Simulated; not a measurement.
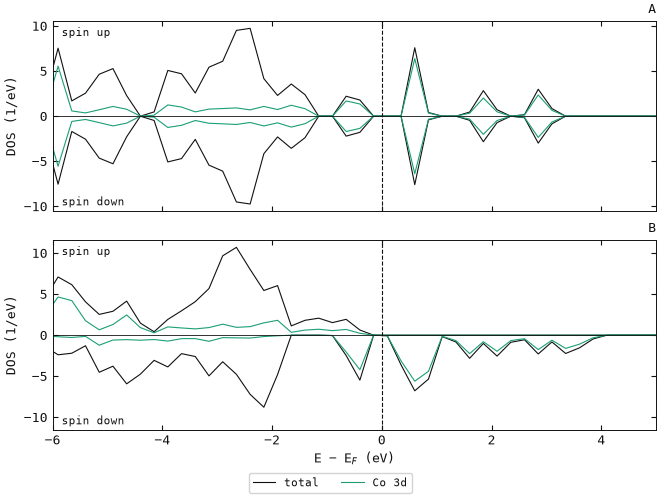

Spin-resolved densities of states of CoF3, space group R-3c (No. 167), 8 atoms in the cell, in two magnetic states on the same cell (spin down negative; each from its own Fermi level). Level of theory: DFT with r2SCAN, PAW plane waves, spin-polarised, 5×5×5 k mesh, Fermi-Dirac smearing of 0.1 eV.

Question: Which panel is which state: antiferromagnetic and ferromagnetic?

Answer: A is antiferromagnetic (net moment 0.0 μB, local moments 6.9 μB in all, gap 0.94 eV); B is ferromagnetic (net moment 8.0 μB, local moments 8.1 μB in all, gap 0.41 eV). Unequal spin channels mark a net moment; equal ones mean that moments cancel or are absent.

Question: Which of these states is lowest in energy?

Answer: The antiferromagnetic one; the ferromagnetic state lies 40 meV an atom higher. Other orders weren't compared here.

The structure was built from a prototype or by substitution, so it need not be a known phase.

Of two timed runs behind this (inputs of 8 atoms), the shorter took 2.8 min of wall time and the longer 2.9 min, on one thread (processor not recorded). The program was a development build.
